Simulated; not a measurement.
**Run report: GeSe, geometry relaxation (part 1 of 2)**

System: GeSe (R3m, 2 atoms in the cell).
Method: DFT, PBE, dispersion d3bj, plane waves, PAW, no spin polarisation.

The structure was built on a prototype by a generator; it need not be a known phase. Figures and captions count atoms from 1; the log counts them from 0 in places.

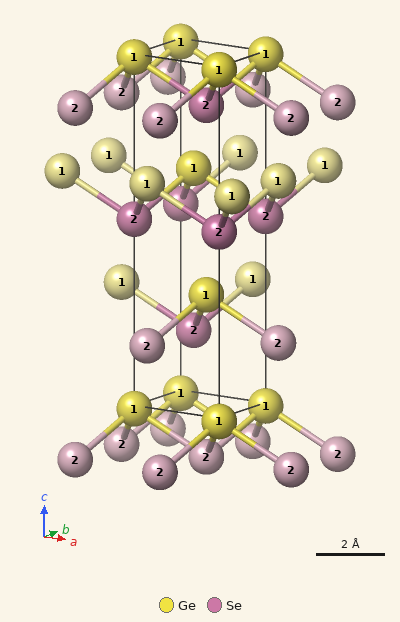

*The input geometry (ball-and-stick view of the cell 3 times as large as that of the calculation, set on its symmetry axes, seen slightly off an axis; neighbours outside the cell are drawn fainter; atoms are numbered from 1 in the order of the input).*

**Input file**
```yaml
crystal:
  lattice:
    - [1.9846330608, 1.1458284319, 3.5231074423]
    - [-1.9846330608, 1.1458284319, 3.5231074423]
    - [0.0, -2.2916568638, 3.5231074423]
  atoms:
    - { symbol: Ge, position: [0.0090633537, 0.0090633537, 0.0090633537] }
    - { symbol: Se, position: [0.4699366463, 0.4699366463, 0.4699366463] }
basis:
  ecutwfc: 420
kpoints:
  mp_grid: { grid: [6, 6, 6] }
hamiltonian:
  xc: pbe
  dispersion: d3bj
scf:
  occupations: { method: fixed }
output:
  forces: true
  stress: true
  eigenvalues: true
  write_density: true
  write_potential: true
  elf: true
  volumetric_format: npy
relax:
  adjacent_minimum: "off"
  f_tol: 0.001
  max_steps: 60
  cell: { stress_tol: 0.01 }
```

Launch command:
```bash
dft run input.yaml --threads 1 --pin off --max-ram 2560MiB --backend cpu --events-out ev --progress --plain --runs-dir out
```

**What the program printed**
```
Engine: dft, x86_64-unknown-linux-gnu
Pseudopotentials: kind: paw
Pseudopotential: Ge, paw, valence charge 14, recommended cutoff 420 eV (normal), Ge.paw
Pseudopotential: Se, paw, valence charge 16, recommended cutoff 420 eV (normal), Se.paw
Functional definition: PBE
  parameter kappa = 0.804
  parameter beta = 0.06672455060314922
  exchange = pbe_x(kappa = kappa, mu = beta*pi^2/3)
  correlation = pbe_c(beta = beta)
Crystal: 2 atoms, lattice volume = 48.070 Å³
Basis set: ecut = 420 eV, 941 PW (Γ), exchange–correlation on 60×60×60 points (8 copies of the dense FFT grid, shifted against one another)
Bands: 19, of which v1, the nominal top of the filled ones, is band 15 counted from 1 (14 counted from 0)
Symmetry: 6 space group operations
Space group: R3m (ITA 160), of the structure as read, at distance tolerance 3.6e-5 Å
k-points: 32 of 216 (time reversal used)
Non-local potential: Ge, projectors of the file, l = 0: 2, l = 1: 2, l = 2: 3, l = 3: 1
Non-local potential: Se, projectors of the file, l = 0: 2, l = 1: 2, l = 2: 3, l = 3: 1
PAW form: soft (Blöchl's): semilocal exchange-correlation on the pseudo side does not see the compensation charge
PAW one-centre angular grid: Ge, 590 points (default); XC on 64 Gauss nodes
PAW one-centre angular grid: Se, 590 points (default); XC on 64 Gauss nodes
Initial density: superposition of atomic densities (neutral atoms: chi_scale 0, normalization atom), corrected by the library's trained network
Initial wavefunctions: pseudopotential atomic-orbital guess
Functional: x = pbe(κ = 0.804, μ = 0.2195149727645171), c = pbe(β = 0.06672455060314922)
SCF iter   1: F=—  HF=-9765.228145 eV  |F-HF|=—  |Δ(HF+E_count)|=         —  Δρ=1.23e-3  dr2=9.45e-4  ethr=1.77e-3  ⟨swp⟩=4.2  Hψ=2390  notcnv=0  defer=38
preconditioner: auto → none  [insulator: Δε(μ)=0.536 eV  Ē_g=9.931 eV  n_scr=14 (ndim 8)  ℏωp=16.9 eV  f_vac=0.019  ε∞_Penn≈3.9]
SCF iter   2: F=—  HF=-9765.227719 eV  |F-HF|=—  |Δ(HF+E_count)|=   4.26e-4  Δρ=5.37e-4  dr2=7.67e-5  ethr=3.15e-6  ⟨swp⟩=2.1  Hψ=1393  notcnv=0  defer=60
SCF iter   3: F=—  HF=-9765.227789 eV  |F-HF|=—  |Δ(HF+E_count)|=   6.96e-5  Δρ=2.39e-4  dr2=1.38e-5  ethr=2.56e-7  ⟨swp⟩=2.6  Hψ=1086  notcnv=0  defer=47
SCF iter   4: F=—  HF=-9765.227820 eV  |F-HF|=—  |Δ(HF+E_count)|=   3.16e-5  Δρ=4.00e-5  dr2=6.57e-7  ethr=4.59e-8  ⟨swp⟩=2.0  Hψ=768  notcnv=0  defer=64
iter 5 did not close the SCF: its close was put off for the readings that it lacked (scf_convergence_deferred on its scf_iter line)
SCF iter   5: F=-9765.227821 eV  HF=-9765.227821 eV  |F-HF|=4.21e-9  |Δ(HF+E_count)|=   5.04e-7  Δρ=1.26e-5  dr2=8.87e-8  ethr=2.19e-9  ⟨swp⟩=3.0  Hψ=1088  notcnv=0  defer=64
SCF iter   6: F=-9765.227821 eV  HF=-9765.227821 eV  |F-HF|=4.27e-10  |Δ(HF+E_count)|=   5.41e-8  Δρ=4.28e-6  dr2=7.53e-9  ethr=2.96e-10  ⟨swp⟩=7.8  Hψ=4501  notcnv=0
WARN: dispersion: an atom stands within reach of a switch of its C6 between two reference coordination numbers of its element: through that C6 alone, e_disp changes by 0.025 eV or more while the distances to its neighbours run over a stretch of 0.05 Å that contains this geometry (sites counted from 0 in the run's list of atoms or, in a supercell that it derives, in that cell's: here a list of 2) — site 0 (Ge): coordination number 3.321 (about 3.04 to 3.61 with every neighbour 0.05 Å farther or nearer), switch near 3.408 between the references 2.919 (weight 0.66) and 3.897 (weight 0.34), e_disp changing by some 0.04 eV. This is how the published method behaves, and the energy and the forces stay consistent. Where you compare this geometry's total energy with another's, compare their components.e_disp too, and, where the geometries are yours to choose, keep both on one side of the switch, which a site's coordination number tells: a relaxation that ends in reach of it can search the other side under relax.adjacent_minimum: search, except where no move that the cell, the constraints and the symmetry allow carries the atom there
SCF 1 converged in 6 iterations: F = -9765.227821 eV  dr2 = 7.53e-9
  greatest PAW one-centre occupation: 1.000 electrons in one spin orbital (limit 2), on the Se atom at site 1 (counted from 0), in its partial waves of l = 2
relax step   1: F+E_penalty+E_count = -9765.22782073 eV  Δ(F+E_penalty+E_count) = +0.000e0 eV  max|allowed force component| = 1.013e-3 eV/Å  Δτ_max = 0.0000 Å  P = +0.009 GPa  Ω = 48.070 Å³  (6 SCF iters, dr2 threshold 1.00e-7 eV, accepted)
Crystal: 2 atoms, lattice volume = 48.101 Å³
Initial density: handed on by an earlier stage of this run
Initial wavefunctions: those handed on with the density
iter 1 solved again at ethr=2.04e-9 eV; its pass at ethr=3.10e-3 eV (dr2=6.11e-7 eV) is discarded
SCF iter   1: F=—  HF=-9765.227816 eV  |F-HF|=—  |Δ(HF+E_count)|=         —  Δρ=4.27e-5  dr2=4.74e-7  ethr=2.04e-9  ⟨swp⟩=3.3  Hψ=3177  notcnv=0
preconditioner: auto → none  [insulator: Δε(μ)=0.542 eV  Ē_g=9.931 eV  n_scr=14 (ndim 8)  ℏωp=16.9 eV  f_vac=0.020  ε∞_Penn≈3.9]
SCF iter   2: F=—  HF=-9765.227818 eV  |F-HF|=—  |Δ(HF+E_count)|=   1.43e-6  Δρ=1.76e-5  dr2=7.49e-8  ethr=1.58e-9  ⟨swp⟩=2.3  Hψ=846  notcnv=0
SCF iter   3: F=—  HF=-9765.227818 eV  |F-HF|=—  |Δ(HF+E_count)|=   1.07e-8  Δρ=6.38e-6  dr2=2.00e-8  ethr=2.50e-10  ⟨swp⟩=2.1  Hψ=1034  notcnv=0
SCF iter   4: F=-9765.227818 eV  HF=-9765.227818 eV  |F-HF|=2.24e-10  |Δ(HF+E_count)|=   2.28e-9  Δρ=1.65e-6  dr2=8.63e-10  ethr=7.05e-12  ⟨swp⟩=6.9  Hψ=4055  notcnv=0
WARN: dispersion: an atom stands within reach of a switch of its C6 between two reference coordination numbers of its element: through that C6 alone, e_disp changes by 0.025 eV or more while the distances to its neighbours run over a stretch of 0.05 Å that contains this geometry (sites counted from 0 in the run's list of atoms or, in a supercell that it derives, in that cell's: here a list of 2) — site 0 (Ge): coordination number 3.317 (about 3.03 to 3.60 with every neighbour 0.05 Å farther or nearer), switch near 3.408 between the references 2.919 (weight 0.67) and 3.897 (weight 0.33), e_disp changing by some 0.04 eV. This is how the published method behaves, and the energy and the forces stay consistent. Where you compare this geometry's total energy with another's, compare their components.e_disp too, and, where the geometries are yours to choose, keep both on one side of the switch, which a site's coordination number tells: a relaxation that ends in reach of it can search the other side under relax.adjacent_minimum: search, except where no move that the cell, the constraints and the symmetry allow carries the atom there
SCF 2 converged in 4 iterations: F = -9765.227818 eV  dr2 = 8.63e-10
relax step   2: F+E_penalty+E_count = -9765.22781782 eV  Δ(F+E_penalty+E_count) = +2.910e-6 eV  max|allowed force component| = 7.052e-4 eV/Å  Δτ_max = 0.0005 Å  P = -0.040 GPa  Ω = 48.101 Å³  energy of the carried Pulay correction = -3.233e-6 eV  (4 SCF iters, dr2 threshold 2.11e-9 eV, accepted)
Crystal: 2 atoms, lattice volume = 48.082 Å³
iter 1 solved again at ethr=1.20e-9 eV; its pass at ethr=3.10e-3 eV (dr2=3.60e-7 eV) is discarded
SCF iter   1: F=—  HF=-9765.227821 eV  |F-HF|=—  |Δ(HF+E_count)|=         —  Δρ=2.50e-5  dr2=3.25e-7  ethr=1.20e-9  ⟨swp⟩=2.0  Hψ=2949  notcnv=0
preconditioner: auto → none  [insulator: Δε(μ)=0.540 eV  Ē_g=9.932 eV  n_scr=14 (ndim 8)  ℏωp=16.9 eV  f_vac=0.020  ε∞_Penn≈3.9]
SCF iter   2: F=—  HF=-9765.227823 eV  |F-HF|=—  |Δ(HF+E_count)|=   1.41e-6  Δρ=9.46e-6  dr2=4.54e-8  ethr=1.08e-9  ⟨swp⟩=2.4  Hψ=896  notcnv=0
SCF iter   3: F=—  HF=-9765.227823 eV  |F-HF|=—  |Δ(HF+E_count)|=   7.67e-9  Δρ=4.90e-6  dr2=7.86e-9  ethr=1.51e-10  ⟨swp⟩=2.4  Hψ=1088  notcnv=0
SCF iter   4: F=-9765.227823 eV  HF=-9765.227823 eV  |F-HF|=3.20e-10  |Δ(HF+E_count)|=   1.42e-9  Δρ=2.03e-6  dr2=1.32e-9  ethr=1.75e-11  ⟨swp⟩=8.0  Hψ=3727  notcnv=0
WARN: dispersion: an atom stands within reach of a switch of its C6 between two reference coordination numbers of its element: through that C6 alone, e_disp changes by 0.025 eV or more while the distances to its neighbours run over a stretch of 0.05 Å that contains this geometry (sites counted from 0 in the run's list of atoms or, in a supercell that it derives, in that cell's: here a list of 2) — site 0 (Ge): coordination number 3.319 (about 3.04 to 3.60 with every neighbour 0.05 Å farther or nearer), switch near 3.408 between the references 2.919 (weight 0.67) and 3.897 (weight 0.33), e_disp changing by some 0.04 eV. This is how the published method behaves, and the energy and the forces stay consistent. Where you compare this geometry's total energy with another's, compare their components.e_disp too, and, where the geometries are yours to choose, keep both on one side of the switch, which a site's coordination number tells: a relaxation that ends in reach of it can search the other side under relax.adjacent_minimum: search, except where no move that the cell, the constraints and the symmetry allow carries the atom there
SCF 3 converged in 4 iterations: F = -9765.227823 eV  dr2 = 1.32e-9
relax step   3: F+E_penalty+E_count = -9765.22782284 eV  Δ(F+E_penalty+E_count) = -5.015e-6 eV  max|allowed force component| = 1.526e-3 eV/Å  Δτ_max = 0.0003 Å  P = -0.008 GPa  Ω = 48.082 Å³  energy of the carried Pulay correction = -1.294e-6 eV  (4 SCF iters, dr2 threshold 5.26e-9 eV, accepted)
iter 1 solved again at ethr=3.71e-11 eV; its pass at ethr=3.10e-3 eV (dr2=1.11e-8 eV) is discarded
SCF iter   1: F=—  HF=-9765.227822 eV  |F-HF|=—  |Δ(HF+E_count)|=         —  Δρ=3.47e-6  dr2=8.78e-9  ethr=3.71e-11  ⟨swp⟩=2.0  Hψ=2945  notcnv=0
SCF iter   2: F=—  HF=-9765.227823 eV  |F-HF|=—  |Δ(HF+E_count)|=   1.48e-6  Δρ=1.60e-6  dr2=1.44e-9  ethr=2.93e-11  ⟨swp⟩=2.0  Hψ=733  notcnv=0
SCF iter   3: F=—  HF=-9765.227823 eV  |F-HF|=—  |Δ(HF+E_count)|=  1.38e-10  Δρ=7.83e-7  dr2=2.81e-10  ethr=4.80e-12  ⟨swp⟩=2.3  Hψ=1055  notcnv=0
SCF iter   4: F=-9765.227823 eV  HF=-9765.227823 eV  |F-HF|=9.09e-12  |Δ(HF+E_count)|=  6.37e-11  Δρ=3.49e-7  dr2=5.78e-11  ethr=1.00e-12  ⟨swp⟩=5.0  Hψ=2660  notcnv=0
WARN: dispersion: an atom stands within reach of a switch of its C6 between two reference coordination numbers of its element: through that C6 alone, e_disp changes by 0.025 eV or more while the distances to its neighbours run over a stretch of 0.05 Å that contains this geometry (sites counted from 0 in the run's list of atoms or, in a supercell that it derives, in that cell's: here a list of 2) — site 0 (Ge): coordination number 3.319 (about 3.04 to 3.60 with every neighbour 0.05 Å farther or nearer), switch near 3.408 between the references 2.919 (weight 0.67) and 3.897 (weight 0.33), e_disp changing by some 0.04 eV. This is how the published method behaves, and the energy and the forces stay consistent. Where you compare this geometry's total energy with another's, compare their components.e_disp too, and, where the geometries are yours to choose, keep both on one side of the switch, which a site's coordination number tells: a relaxation that ends in reach of it can search the other side under relax.adjacent_minimum: search, except where no move that the cell, the constraints and the symmetry allow carries the atom there
SCF 4 converged in 4 iterations: F = -9765.227823 eV  dr2 = 5.78e-11
relax step   4: F+E_penalty+E_count = -9765.22782305 eV  Δ(F+E_penalty+E_count) = -2.108e-7 eV  max|allowed force component| = 1.256e-3 eV/Å  Δτ_max = 0.0000 Å  P = -0.006 GPa  Ω = 48.082 Å³  energy of the carried Pulay correction = -1.212e-6 eV  (4 SCF iters, dr2 threshold 1.46e-10 eV, accepted)
Crystal: 2 atoms, lattice volume = 48.080 Å³
iter 1 solved again at ethr=4.82e-10 eV; its pass at ethr=3.10e-3 eV (dr2=1.44e-7 eV) is discarded
```

Time and hardware: the PBE+D3(BJ) cell relaxation behind this (2 atoms in its input) took 37 s of wall time on one thread of AMD EPYC (Zen 3), with a peak memory of 0.38 GiB. The host was shared, and the program was a development build.
